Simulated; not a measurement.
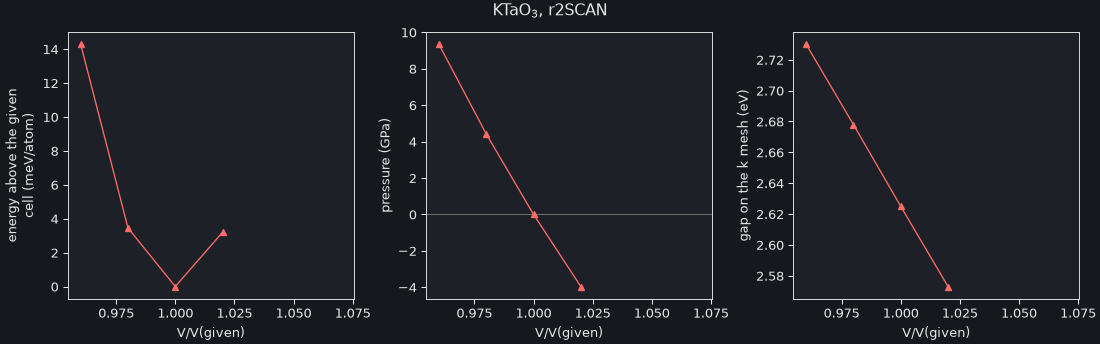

The picture above shows the energy above the given cell, pressure and gap on the k mesh against V/V(given) for KTaO₃, space group Pm-3m (No. 221) (cell built by us, not taken from a database).

The given structure:
```cif
data_structure
_symmetry_space_group_name_H-M 'P 1'
_symmetry_Int_Tables_number 1
_cell_length_a 3.9902
_cell_length_b 3.9902
_cell_length_c 3.9902
_cell_angle_alpha 90.000
_cell_angle_beta 90.000
_cell_angle_gamma 90.000
_cell_volume 63.53
loop_
_atom_site_label
_atom_site_type_symbol
_atom_site_fract_x
_atom_site_fract_y
_atom_site_fract_z
_atom_site_occupancy
K1 K 0.00000 0.00000 0.00000 1
Ta1 Ta 0.50000 0.50000 0.50000 1
O1 O 0.00000 0.50000 0.50000 1
O2 O 0.50000 0.50000 0.00000 1
O3 O 0.50000 0.00000 0.50000 1
```

How it was computed, with an electronic-structure code: plane-wave density functional theory, PAW datasets, Gaussian smearing 0.05 eV: equation of state, the given cell scaled in volume with shape and atoms relaxed at each volume (as far as symmetry leaves them free); third-order Birch-Murnaghan fit. Level: r2SCAN, no spin polarisation.

PAW set soft_2; wave cutoff 500 eV; k mesh 6×6×6; symmetry use detected.

V(given) is 12.71 Å³/atom.

The points at V/V(given) 1.04 and 1.07 are left out of the plot. What values does the calculation give there?

```csv
V/V(given),energy above the given cell (meV/atom),pressure (GPa),gap on the k mesh (eV)
1.04,12.35,-7.5,2.520
1.07,35.94,-12.2,2.443
```

Cost: 6 of the runs behind this (r2SCAN single point; inputs of 5 atoms) took 1.7 to 18 s of wall time each (median 1.7 s), on 4 threads of Arm Neoverse V1. Launch command: `dft run input.yaml --threads 4 --pin off --max-ram 7168MiB --backend cpu --events-out ev --progress --plain --runs-dir out`. The hosts were shared with other jobs. The program was a development build.
